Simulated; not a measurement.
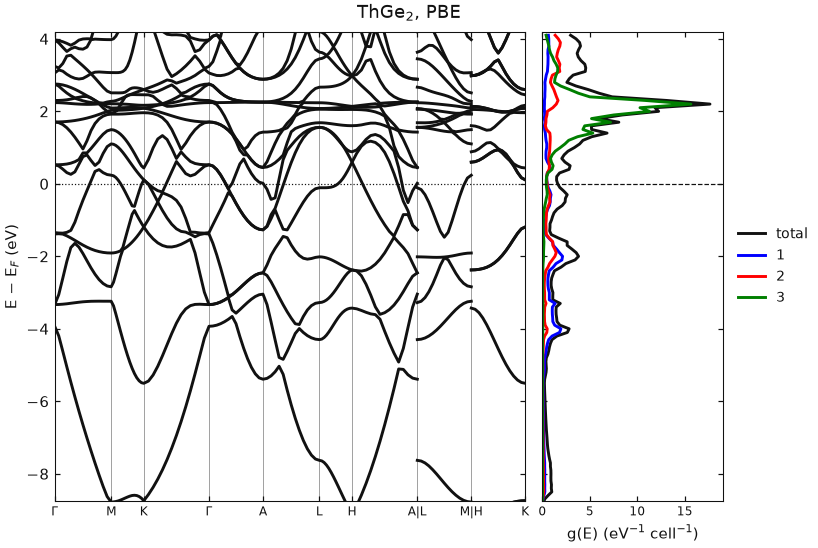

Band structure and density of states. Energies are counted from the Fermi level. The partial curves are projected on Löwdin-orthogonalised atomic shells.

Calculation on ThGe$_{2}$, space group P6/mmm, 3 atoms in the cell, AlB2 type.

Method: DFT PBE, scalar-relativistic, plane waves, PAW, no spin polarisation, 10×10×8 k mesh, 420 eV cutoff, Gaussian smearing of 0.05 eV.

> The numbered curves are projections. Which is which? The candidates: Ge 4p, Th 5f, Th 6d.

1 is Ge 4p; 2 is Th 6d; 3 is Th 5f.

> Does this material conduct, going by its bands?

A metal: 3 bands cross the Fermi level along this path.

The structure was built from a prototype or by substitution, so it need not be a known phase. Spin-orbit coupling is left out, which matters for Th.

A run of the PBE single point behind this (3 atoms in its input) took 39 s on 2 threads of Intel Xeon Platinum 8259CL (Skylake/Cascade Lake), with a peak memory of 0.58 GiB. The host was shared, so the time is rough. The program was a development build.
